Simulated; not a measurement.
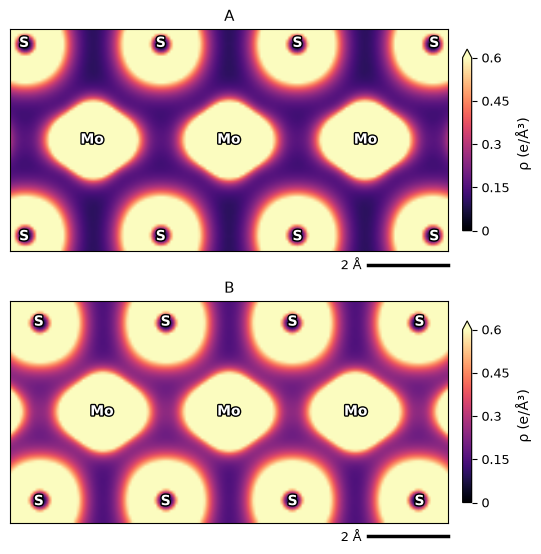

MoS. The valence pseudo-density of two cells that differ in size, on the (110) plane of each (indices in the axes of the calculation cell), at one length scale and on one colour scale: A has 19.5 Å³ an atom and B 15.6.

Space group Pm-3m; started from the CsCl (B2) prototype, which need not be the ambient phase; computed without spin polarisation.

These are results of an electronic-structure code, DFT r2SCAN+U, scalar-relativistic, plane waves, PAW, not measurements.

In a PAW calculation such maps are meaningful between the atoms, not at the nuclei.

The larger cell:

```
CELL_PARAMETERS angstrom
3.39289 0.00000 0.00000
0.00000 3.39289 0.00000
0.00000 0.00000 3.39289
ATOMIC_POSITIONS crystal
Mo 0.00000 0.00000 0.00000
S 0.50000 0.50000 0.50000
```

The smaller cell: a = 3.150 Å, b = 3.150 Å, c = 3.150 Å, α = 90.00°, β = 90.00°, γ = 90.00°.

### What does the compression do to the bonding and the properties?

From the larger cell to the smaller, the shortest Mo–S contact goes from 2.94 to 2.73 Å, and the density at its midpoint from 0.18 to 0.27 e/Å³; the pressure goes from −13 to 6 GPa; the Kohn–Sham gap goes from 1.8 eV to 0.44 eV.

Of two timed runs behind this (r2SCAN+U single point; inputs of 2 atoms), the shorter took 25 s of wall time and the longer 31 s, on one thread of Intel Xeon at 2.5 GHz (Skylake/Cascade Lake). The hosts were shared, so the times are rough. The program was a development build.
